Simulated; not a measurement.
## Wannier-function calculation of SnS2

System: SnS2 (slab, 3 atoms in the cell).
Method: maximally localised Wannier functions of PBE with spin-orbit coupling bands, plane waves, PAW.

The geometry comes from this level: r2SCAN. It belongs to a series of runs on one base structure; here: anion p. Figures and captions count atoms from 1; the log counts them from 0 in places.

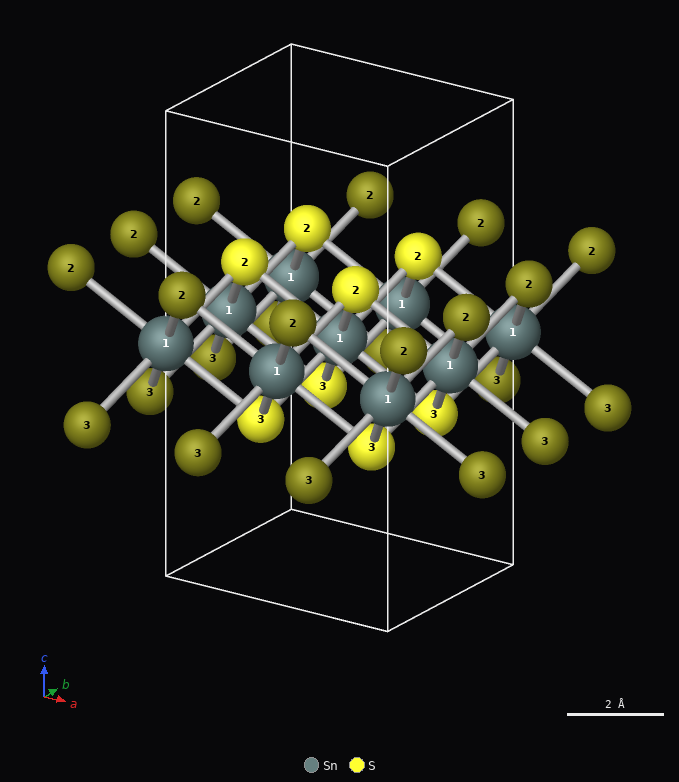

**Figure 1.** The structure (ball-and-stick view of the 2 × 2 repeat of the cell, with the vacuum cut short, seen slightly off an axis; neighbours outside the cell are drawn fainter; atoms are numbered from 1 in the order of the input). Near neighbours in the crystal (not all of them lie inside the picture): Sn has 6 S at 2.57 Å; S has 3 Sn at 2.57 Å.

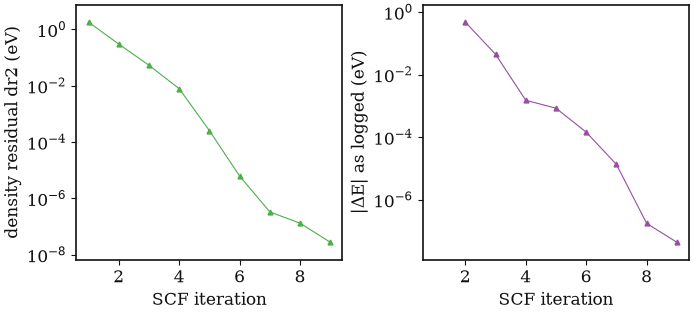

**Figure 2.** Convergence of the self-consistent field: density residual dr2 and size of the energy change against the SCF iteration. The residual falls at every step.

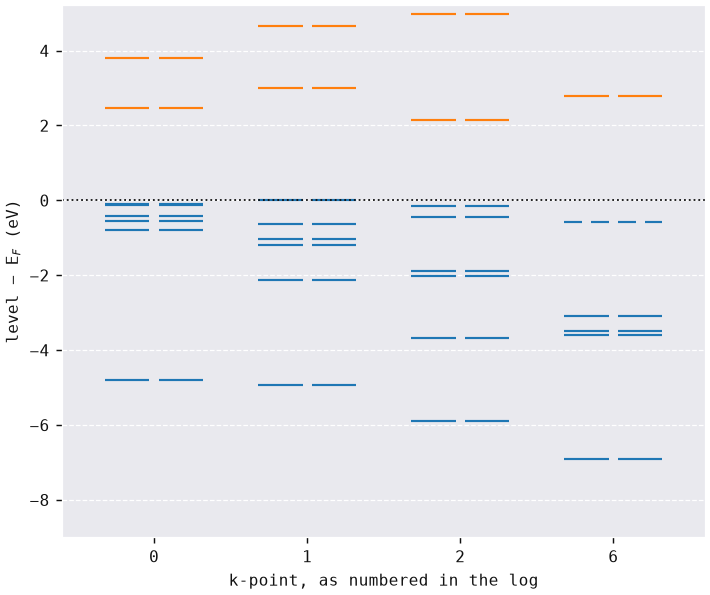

**Figure 3.** Kohn–Sham levels near the Fermi level (dotted) at the few k-points that the log prints; levels within 0.02 eV of each other stand side by side. Among these points the highest filled and lowest empty levels are 2.15 eV apart; the gap on the full mesh, 1.64 eV, has an edge at a point that isn't printed.

The input and output of the run follow.

**The input**
```yaml
crystal:
  lattice:
    - [3.6705802759, 0.0, 0.0]
    - [-1.8352901379, 3.1788157656, 0.0]
    - [0.0, 0.0, 29.6879249488]
  atoms:
    - { symbol: Sn, position: [0.0, 0.0, 0.3031535554] }
    - { symbol: S, position: [0.3333333333, 0.6666666667, 0.3523903117] }
    - { symbol: S, position: [0.6666666667, 0.3333333333, 0.253916799] }
  periodic: [true, true, false]
kpoints:
  mp_grid: { grid: [6, 6, 1] }
  band_path:
    path:
      - [0, 0, 0]
      - [0.5, 0, 0]
      - [0.3333333333333, 0.3333333333333, 0]
      - [0, 0, 0]
    npoints: 10
hamiltonian:
  xc: pbe
scf:
  occupations: { method: fixed }
  n_extra_bands: 6
magnetization:
  noncollinear: true
  spin_orbit: true
output:
  forces: false
  stress: false
  eigenvalues: true
  wannier:
    kmesh: [6, 6, 1]
    projections: [{ species: S, l: p, shell: 3 }]
    minimise: true
    write_hr: true
    conv_tol: 1.0e-08
    max_iter: 3000
```

**File wannier.win**
```
! dft wannier90 interface
! projections by site (counted from 0) and shell: 1 3P, 2 3P
! states of the run's bands (counted from 1): 17-28
! their least projectability: 0.2286
num_bands = 12
num_wann  = 12
num_iter  = 2000
conv_tol = 1e-8
conv_window = 5
guiding_centres = true
spinors = true
write_hr = true

begin unit_cell_cart
Ang
        3.670580275923386  -2.8867471613667587e-11                      0.0
       -1.835290137936693       3.1788157655941807                      0.0
                      0.0                      0.0            29.6879249488
end unit_cell_cart

begin atoms_frac
Sn                       0.0                      0.0      0.30315355536666666
S         0.3333333333333333       0.6666666666666666       0.3523903117166667
S         0.6666666666666666       0.3333333333333333       0.2539167990166667
end atoms_frac

mp_grid = 6 6 1
```

Command:
```bash
dft run input.yaml --threads 4 --pin off --max-ram 5529MiB --backend cpu --events-out ev --progress --plain --runs-dir out
```

**Log**
```
scf.n_extra_bands = 6 over 26 filled bands (N_el = 26.0): the run solves 32 bands
Engine: dft, aarch64-unknown-linux-gnu
Pseudopotentials: kind: paw_fr
Pseudopotential: Sn, paw_fr, valence charge 14, recommended cutoff 420 eV (normal), Sn.paw#standard-fr
Pseudopotential: S, paw_fr, valence charge 6, recommended cutoff 420 eV (normal), S.paw#standard-fr
Functional definition: PBE
  parameter kappa = 0.804
  parameter beta = 0.06672455060314922
  exchange = pbe_x(kappa = kappa, mu = beta*pi^2/3)
  correlation = pbe_c(beta = beta)
non-collinear run that drives no moment, with spin-orbit: no starting moment large enough to seed its density (crystal.atoms[].spin), no starting occupations that ask for one, no magnetisation constraint and no magnetic field, so the semilocal B_xc is pinned to zero
Crystal: 3 atoms, lattice volume = 346.402 Å³
Basis set: ecut = 420 eV, 6759 PW (Γ)
Bands: 32, of which v1, the nominal top of the filled ones, is band 26 counted from 1 (25 counted from 0)
Symmetry: 12 space group operations + 12 with time reversal
Magnetic group: BNS 164.86 (UNI 1316), of the structure as read, at distance tolerance 7.0e-5 Å
k-points: 7 of 36
Projection manifold: j_resolved (fully-relativistic pseudo-atomic orbitals)
Non-local potential: Sn, projectors of the file, l = 0: 2, l = 1: 4, l = 2: 4, l = 3: 4
Non-local potential: S, projectors of the file, l = 0: 2, l = 1: 4, l = 2: 4
PAW form: soft (Blöchl's): semilocal exchange-correlation on the pseudo side does not see the compensation charge
PAW one-centre angular grid: Sn, 590 points (default); XC on 64 Gauss nodes
PAW one-centre angular grid: S, 110 points (default); XC on 64 Gauss nodes
Initial density: superposition of atomic densities (neutral atoms: chi_scale 0, normalization atom)
Initial wavefunctions: pseudopotential atomic-orbital guess
Functional: x = pbe(κ = 0.804, μ = 0.2195149727645171), c = pbe(β = 0.06672455060314922)
SCF iter   1: F=—  HF=-7832.128794 eV  |F-HF|=—  |Δ(HF+E_count)|=         —  Δρ=1.91e-2  dr2=1.82e0  dr2_m=0.00e0 (ungated)  ethr=3.10e-3  |M|=0.00e0 ∫|m|=0.00e0 μB  |m|>n=0.0e0 m-floor=0.0e0 τ_xc=0.0e0  β_m=0.30  ⟨swp⟩=8.3  Hψ=617  notcnv=0  defer=14
preconditioner: auto → none  [insulator: Δε(μ)=2.125 eV  Ē_g=15.200 eV  n_scr=16 (ndim 8)  ℏωp=10.2 eV  f_vac=0.766  ε∞_Penn≈1.4]
SCF iter   2: F=—  HF=-7831.653063 eV  |F-HF|=—  |Δ(HF+E_count)|=   4.76e-1  Δρ=1.02e-2  dr2=3.02e-1  dr2_m=0.00e0 (ungated)  ethr=3.10e-3  |M|=0.00e0 ∫|m|=0.00e0 μB  |m|>n=0.0e0 m-floor=0.0e0 τ_xc=0.0e0  β_m=0.38  ⟨swp⟩=4.3  Hψ=250  notcnv=0  defer=14
SCF iter   3: F=—  HF=-7831.608575 eV  |F-HF|=—  |Δ(HF+E_count)|=   4.45e-2  Δρ=5.19e-3  dr2=5.33e-2  dr2_m=0.00e0 (ungated)  ethr=1.16e-3  |M|=0.00e0 ∫|m|=0.00e0 μB  |m|>n=0.0e0 m-floor=0.0e0 τ_xc=0.0e0  β_m=0.43  ⟨swp⟩=3.9  Hψ=239  notcnv=0  defer=14
SCF iter   4: F=—  HF=-7831.607063 eV  |F-HF|=—  |Δ(HF+E_count)|=   1.51e-3  Δρ=2.07e-3  dr2=7.86e-3  dr2_m=0.00e0 (ungated)  ethr=2.05e-4  |M|=0.00e0 ∫|m|=0.00e0 μB  |m|>n=0.0e0 m-floor=0.0e0 τ_xc=0.0e0  β_m=0.51  ⟨swp⟩=3.3  Hψ=203  notcnv=0  defer=14
SCF iter   5: F=—  HF=-7831.607906 eV  |F-HF|=—  |Δ(HF+E_count)|=   8.42e-4  Δρ=2.99e-4  dr2=2.54e-4  dr2_m=0.00e0 (ungated)  ethr=3.02e-5  |M|=0.00e0 ∫|m|=0.00e0 μB  |m|>n=0.0e0 m-floor=0.0e0 τ_xc=0.0e0  β_m=0.68  ⟨swp⟩=3.4  Hψ=229  notcnv=0  defer=14
SCF iter   6: F=—  HF=-7831.607762 eV  |F-HF|=—  |Δ(HF+E_count)|=   1.44e-4  Δρ=5.41e-5  dr2=6.17e-6  dr2_m=0.00e0 (ungated)  ethr=9.78e-7  |M|=0.00e0 ∫|m|=0.00e0 μB  |m|>n=0.0e0 m-floor=0.0e0 τ_xc=0.0e0  β_m=0.75  ⟨swp⟩=3.4  Hψ=274  notcnv=0  defer=14
SCF iter   7: F=—  HF=-7831.607748 eV  |F-HF|=—  |Δ(HF+E_count)|=   1.34e-5  Δρ=1.19e-5  dr2=3.29e-7  dr2_m=0.00e0 (ungated)  ethr=2.37e-8  |M|=0.00e0 ∫|m|=0.00e0 μB  |m|>n=0.0e0 m-floor=0.0e0 τ_xc=0.0e0  β_m=0.83  ⟨swp⟩=3.6  Hψ=272  notcnv=0  defer=14
SCF iter   8: F=—  HF=-7831.607749 eV  |F-HF|=—  |Δ(HF+E_count)|=   1.75e-7  Δρ=5.35e-6  dr2=1.31e-7  dr2_m=0.00e0 (ungated)  ethr=3.85e-10  |M|=0.00e0 ∫|m|=0.00e0 μB  |m|>n=0.0e0 m-floor=0.0e0 τ_xc=0.0e0  β_m=0.84  ⟨swp⟩=22.9  Hψ=761  notcnv=0
SCF iter   9: F=-7831.607749 eV  HF=-7831.607749 eV  |F-HF|=2.83e-8  |Δ(HF+E_count)|=   4.35e-8  Δρ=2.32e-6  dr2=2.75e-8  dr2_m=0.00e0 (ungated)  ethr=3.85e-10  |M|=0.00e0 ∫|m|=0.00e0 μB  |m|>n=0.0e0 m-floor=0.0e0 τ_xc=0.0e0  ⟨swp⟩=2.3  Hψ=233  notcnv=0
SCF 1 converged in 9 iterations: F = -7831.607749 eV  dr2 = 2.75e-8
  greatest PAW one-centre occupation: 0.993 electrons in one spin orbital (limit 2), on the Sn atom at site 0 (counted from 0), in its partial waves of l = 2
NSCF: frozen V_eff on 31 k-points
NSCF: frozen V_eff on 9 k-points
the Wannier pass solved 9 of the 36 points of its mesh, and has the states at the others by symmetry: states obtained by the crystal's operations at points that were solved too leave a residual of 2.67e-13 eV (read by the count's bands and the next), within 8.33e-6 eV
NSCF: frozen V_eff on 9 k-points
the Wannier pass solved 9 of the 36 points of its mesh, and has the states at the others by symmetry: states obtained by the crystal's operations at points that were solved too leave a residual of 1.39e-11 eV (read by the count's bands and the next), within 8.33e-6 eV
SCF converged after 9 iterations
Magnetization: |M| = 0.0000 μB,  M = (+0.0000, +0.0000, +0.0000) μB
Absolute magnetization: 0.0000 μB (∫|m|)
  site 0: m = (+0.0000, +0.0000, +0.0000) μB, |m| = 0.0000 μB  (R = 1.06 Å)
  site 1: m = (+0.0000, +0.0000, +0.0000) μB, |m| = 0.0000 μB  (R = 1.06 Å)
  site 2: m = (+0.0000, +0.0000, +0.0000) μB, |m| = 0.0000 μB  (R = 1.06 Å)
Free energy (F): -7831.607749 eV
Harris-Foulkes:  -7831.607749 eV  (|F-HF|=2.83e-8)
Internal energy: -7831.607749 eV  (E = F + TS)
E sigma→0 (E₀):  -7831.607749 eV
Fermi energy:    -6.809684 eV
--- Per-component energies (eV) ---
  E_band       = -459.239985
  E_kinetic    = 400.667564
  E_local      = -33269.840917  (includes V_loc(G=0)·N_el)
  E_nonlocal   = 27.182823
  E_hartree    = 16513.315852
  E_xc         = -574.797047
  E_vxc        = -268.584612  (∫ρ·V_xc dr)
  E_paw        = -5345.649818  (= ΣΔE_a)
  E_vpaw       = -375.278749  (= ΣTr[D̂ρ^β])
  E_aug_tail   = 0.000003  (compensation charges beyond the density's cutoff)
  E_ewald      = 14417.513790
  E_smearing   = -0.000000  (= −TS)
  E_closure    = 0.000000  (closes the sum)
  Σ components = -7831.607749   (vs F -7831.607749, Δ=0.00e0)
--- Band table (eV; the first three rows and the last of 7) ---
  k-point 0: bands = ["-28.1335", "-28.1335", "-28.1071", "-28.1071", "-27.1180", "-27.1180", "-27.0753", "-27.0753", "-27.0683", "-27.0683", "-20.2452", "-20.2452", "-18.4510", "-18.4510", "-11.6027", "-11.6027", "-7.6043", "-7.6043", "-7.3579", "-7.3579", "-7.2364", "-7.2364", "-6.9394", "-6.9394", "-6.8943", "-6.8943", "-4.3386", "-4.3386", "-3.0121", "-3.0121", "-1.5362", "-1.5362"]
  k-point 1: bands = ["-28.1313", "-28.1313", "-28.1086", "-28.1086", "-27.1158", "-27.1158", "-27.0822", "-27.0822", "-27.0629", "-27.0629", "-19.9444", "-19.9444", "-18.2410", "-18.2410", "-11.7425", "-11.7425", "-8.9281", "-8.9281", "-7.9926", "-7.9926", "-7.8481", "-7.8481", "-7.4509", "-7.4509", "-6.8097", "-6.8097", "-3.8102", "-3.8102", "-2.1509", "-2.1509", "-1.1473", "-1.1473"]
  k-point 2: bands = ["-28.1319", "-28.1319", "-28.1088", "-28.1088", "-27.1251", "-27.1251", "-27.0849", "-27.0849", "-27.0468", "-27.0468", "-19.1293", "-19.1293", "-17.8432", "-17.8432", "-12.7128", "-12.7128", "-10.4875", "-10.4875", "-8.8378", "-8.8378", "-8.7039", "-8.7039", "-7.2676", "-7.2676", "-6.9515", "-6.9515", "-4.6629", "-4.6629", "-1.8358", "-1.8358", "-0.5417", "-0.5417"]
  k-point 6: bands = ["-28.1221", "-28.1221", "-28.1171", "-28.1171", "-27.1114", "-27.1114", "-27.1019", "-27.1019", "-27.0443", "-27.0443", "-17.8964", "-17.8964", "-17.8785", "-17.8785", "-13.7133", "-13.7133", "-10.3975", "-10.3975", "-10.3055", "-10.3055", "-9.9120", "-9.9120", "-7.3989", "-7.3989", "-7.3877", "-7.3877", "-4.0172", "-4.0172", "-0.6403", "-0.6403", "-0.4285", "-0.4285"]
Wannier search: line search 1 of at most 3000: gauge-dependent spread (as the search counts it) 2.5862110 Å², largest recent change 2.0e-1 Å² and fall left 5.5e-3 Å² against conv_tol 1.0e-8 Å², 0 stops escaped
```

**File wannier.spreads.toml**
```
omega_i_ang2 = 36.099834584907
omega_d_ang2 = 0.012112650223711262
omega_od_ang2 = 1.7347522590873277
omega_total_ang2 = 37.846699494218036
least_projectability = 0.22857131999705607
b_vectors_match_mmn = true
n_iter = 55
converged = true
rejected_fitted_steps = 3

[[wannier]]
r = [-0.27515750730391886, 2.27807296135957, 10.129724464966069]
spread = 3.1538915191617747

[[wannier]]
r = [-0.2751575077354058, 2.278072961083451, 10.12972446496689]
spread = 3.1538915208062974

[[wannier]]
r = [1.5601326795516155, 0.9007430777389324, 7.870275216305132]
spread = 3.1538915381054125

[[wannier]]
r = [1.5601326798199429, 0.9007430777740735, 7.870275215970568]
spread = 3.1538915393170868

[[wannier]]
r = [0.2751574841400183, 2.2780726178470716, 10.129724787456679]
spread = 3.1538915600082333

[[wannier]]
r = [0.2751574845224096, 2.278072617746194, 10.129724786763333]
spread = 3.1538915604031104

[[wannier]]
r = [1.8352901425059844, 1.3773298369700953, 7.870275582090953]
spread = 3.15389161415105

[[wannier]]
r = [1.8352901421002785, 1.3773298369218365, 7.870275581782856]
spread = 3.153891616019493

[[wannier]]
r = [2.1104477472028553, 0.9007428985181694, 7.870275714205896]
spread = 3.153891714180304

[[wannier]]
r = [2.110447746986069, 0.9007428991448309, 7.870275713577598]
spread = 3.153891714835325

[[wannier]]
r = [-0.00000013298763873025094, 1.8014858518507522, 10.129724234455502]
spread = 3.153891798195559

[[wannier]]
r = [-0.00000013332239823321212, 1.8014858518558132, 10.12972423425274]
spread = 3.1538917990337865

[[curvature_check]]
after_line_search = 55
omega_tilde_before_ang2 = 1.7468649093110389
krylov_steps = 25
lowest_ritz_value_ang2 = 0.6255784719823575
residual_ang2 = 7.420758502361889e-9
settled = true
outcome = "no-negative-curvature"
```

**Key numbers**

| quantity | value |
| --- | --- |
| outcome | converged |
| electrons treated | 26 |
| free energy | −7831.6077 eV |
| total spread of the Wannier functions | 37.847 Å² |
| Fermi energy | −6.810 eV |
| gap on the k-point mesh | 1.64 eV |
| net moment of the cell | 0.00 μB |
| integrated absolute moment | 0.00 μB |
| hardware | 4 threads of Arm Neoverse V1, 24 GiB of memory available, shared host |
| wall time | 35 s (CPU time 2.3 min) |
| peak memory | 1.2 GiB |
